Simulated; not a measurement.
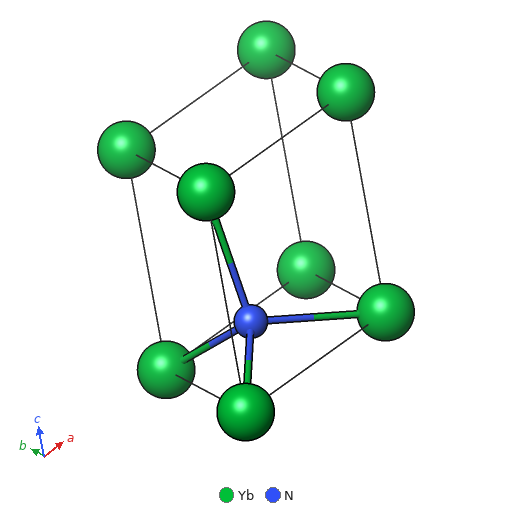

System: YbN, space group F-43m (No. 216) (cell built by us, not taken from a database). The picture shows the cell.

Structure:
```
CELL_PARAMETERS angstrom
0.00000 2.58118 2.58118
2.58118 0.00000 2.58118
2.58118 2.58118 0.00000
ATOMIC_POSITIONS crystal
Yb 0.00000 0.00000 0.00000
N 0.25000 0.25000 0.25000
```

How it was computed, with an electronic-structure code: plane-wave density functional theory, PAW datasets, Gaussian smearing 0.05 eV: several starts of the open shells under a Hubbard U at the geometry and magnetic order given; energies are counted from the lowest state found. Level: PBE+U, collinear spin. Hubbard U_eff: Yb 6 eV.

```tsv
setting	value
PAW set	soft_2
wave cutoff	420 eV
k mesh of first row	6×6×6
```

Key: 1 = carried from the relaxation (signs u) 1.1 μB; 2 = from atoms, symmetry kept, no search for lower states (signs u) 1.1 μB; 3 = from atoms, default search (signs u) 1.1 μB; 4 = from atoms, wider search (signs u) 1.1 μB.

Predict the energy relative to the first start of each start.

Among these starts the lowest are no. 1, no. 3 and no. 4, which are equal within what the calculation resolves; no. 2 is 426 meV/atom higher.

```tsv
start	energy relative to the first start (meV/atom)	largest moment (μB)	pressure (GPa)	gap on the k mesh (eV)
no. 1	0	0.981	-0.03	1.214
no. 2	426	0.475	5.81	0.000
no. 3	0	0.981	-0.03	1.214
no. 4	0	0.981	-0.03	1.214
```

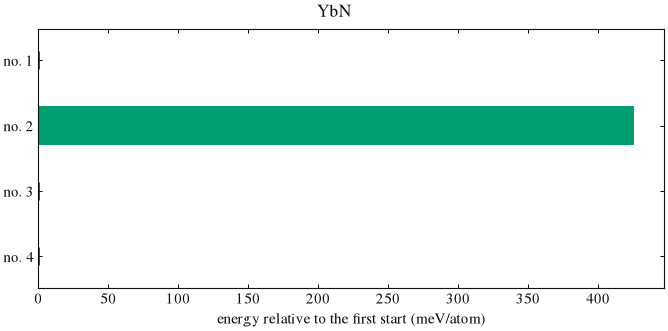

Cost: 4 of the runs behind this (inputs of 2 atoms) took 2.3 to 19 s of wall time each, on 2 threads of Arm Neoverse V2. Launch command: `dft run input.yaml --threads 2 --pin off --max-ram 2662MiB --backend cpu --events-out ev --progress --plain --runs-dir out`. The hosts were shared, and the program was a development build.
